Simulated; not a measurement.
Consider In.

```
In
1.0
     4.31416    0.00000    0.00000
     0.00000    4.31416    0.00000
     0.00000    0.00000    4.31416
In
3
Direct
  0.50000 0.00000 0.00000
  0.00000 0.50000 0.00000
  0.00000 0.00000 0.50000
```

Space group Pm-3m; a structure generated by program, which may or may not match a known phase; changed on purpose from its base cell (volume × 0.88); computed pressure about 5 GPa in this cell; computed without spin polarisation.

All numbers below come from DFT PBE, scalar-relativistic, plane waves, PAW.

> What can the converged valence pseudo-density and electron localisation function tell about the bonding?

In–In (3.05 Å): the density is about 0.2 e/Å³ at the midpoint; the ELF is about 0.35 at the midpoint (no shared electron pair shows on this line).

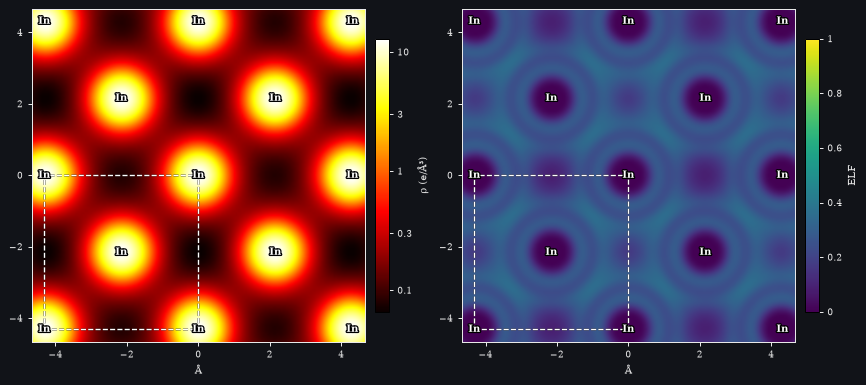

Computed valence pseudo-density and electron localisation function on the (001) plane of the conventional cell, in this order. 

The PBE single point behind this (3 atoms in its input) took 15 s of wall time on one thread of Intel Xeon at 2.5 GHz (Skylake/Cascade Lake), with a peak memory of 0.4 GiB. The host was shared, and the program was a development build.
